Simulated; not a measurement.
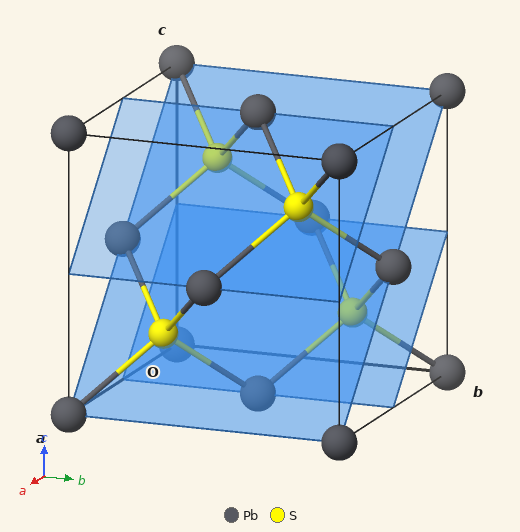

For PbS, coordinates from a relaxation (final pressure about 2.7 GPa) with DFT LDA, scalar-relativistic, plane waves, PAW; the starting structure was generated, so it need not be a known form of this composition: every member of one family of equally spaced planes, hx + ky + lz = a whole number, that cuts the unit cell is shaded (one member passes through the origin O, touching the cell only at an edge or corner). Symmetry computed with spglib at a tolerance of 0.002 Å; standard conventional cell.

a = 6.353 Å, b = 6.353 Å, c = 6.353 Å, α = 90.00°, β = 90.00°, γ = 90.00°.

> Index the planes.

(2 0 2); the opposite sign names the same planes. The member next to the origin meets the axes a at 1/2, b never, c at 1/2.

> What is the spacing?

d = 2.246 Å.

> Which atoms of the cell lie in these planes (within 0.03 Å)?

all 4 Pb, all 4 S.

> The space group is No. 216, F-43m. How many reflections hkl are equivalent to this one (itself included), and does it occur?

12 reflections are equivalent in the Laue class m-3m. The space group allows the reflection.

The LDA elastic-constant run behind this (2 atoms in its input) took 98 s (wall time) on one thread of Intel Xeon 6975P-C (Granite Rapids), with a peak memory of 0.73 GiB. The host was shared with other jobs. The program was a development build.
